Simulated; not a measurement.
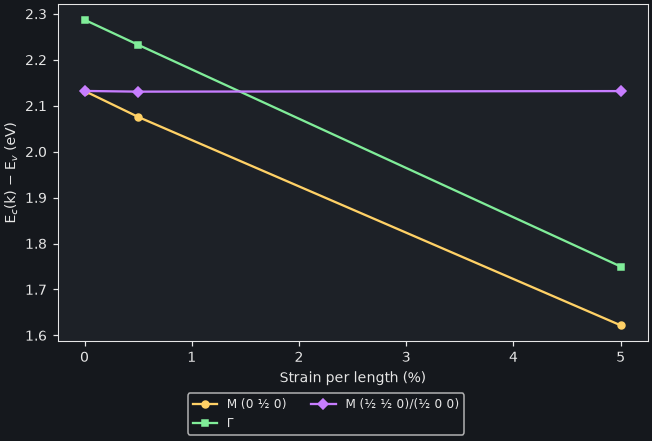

Lowest conduction level at each named k point, counted from the valence-band top at Γ.

System: wurtzite AlAs, space group P6_3mc (No. 186), 4 atoms in the cell, relaxed with r2SCAN; unstrained, a = 4.007 Å, c = 6.584 Å (hexagonal axes). The cell is strained along x with the other two lengths held, and the atoms are relaxed again with r2SCAN. Points keep the names of the unstrained cell; those that the strain makes unlike carry their reduced coordinates. Method: r2SCAN, built-in PAW set, no spin polarisation, no spin-orbit coupling, 12×12×4 k mesh, 500 eV cutoff.

Q: How does the strain split the M points of the conduction band?

A: Unstrained, the M points are equivalent. At +5 % the lowest conduction level is 1.62 eV at M (0 ½ 0) and 2.13 eV at M (½ ½ 0)/(½ 0 0) above the valence top, a splitting of 0.51 eV, or 102 meV for each 1 % of strain on average.

The values:
```
strain  M (0 ½ 0) (eV)  Γ (eV)  M (½ ½ 0)/(½ 0 0) (eV)
   0 %            2.13    2.29                    2.13
+0.5 %            2.08    2.23                    2.13
  +5 %            1.62    1.75                    2.13
```

The strain splits the twofold valence top at Γ, and levels count from its highest part. Spin-orbit coupling is left out, which matters for As. The PAW data sets were made with another functional. LDA, GGA and most meta-GGA functionals understate gaps. The usual form of AlAs is zincblende.

Cost: 3 timed runs behind this (r2SCAN single point; inputs of 4 atoms) took 16 to 36 s of wall time each, on 2 to 4 threads of Arm Neoverse V1 (where recorded). Some hosts were shared, so the times are rough. The program was a development build.
